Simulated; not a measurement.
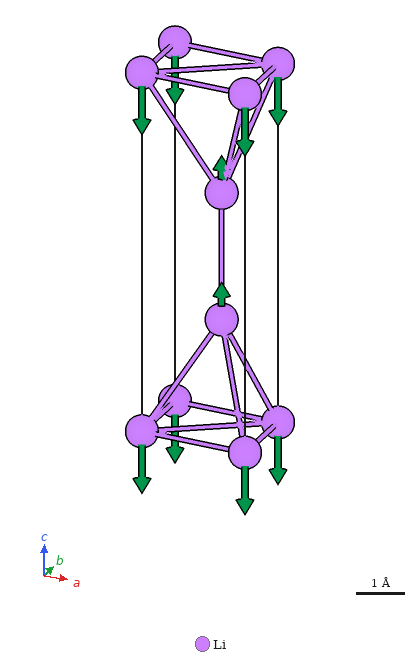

One vibrational mode of solid Li (a generated structure) at the zone centre. Displacements are drawn as green arrows; their common scale and sign are arbitrary. Style: ball-and-stick. Shown: the cell of the calculation, slightly off an axis.

Method: DFT PBE, scalar-relativistic, plane waves, PAW. (plane-wave cutoff 420 eV; k-point mesh 18 × 18 × 6; occupations fermi dirac; smearing width 0.15 eV; no spin polarisation)

The frequencies depend somewhat on the k-mesh and the smearing.

Question: Describe the mode and give its frequency.

Answer: This is the A₂″ mode at 284 cm⁻¹, the highest optical level (1 lower level is imaginary, so the structure is unstable), infrared-active by symmetry. The Li (1a) sublattice moves against the Li (2i) sublattice, along c. In this calculation the crystal has no gap, so free carriers would screen its infrared response.

Cost: the PBE phonon run behind this needed 5.1 min of wall time on one thread of Arm Neoverse V2, with a peak memory of 1.3 GiB. The host was shared with other jobs. The program was a development build.
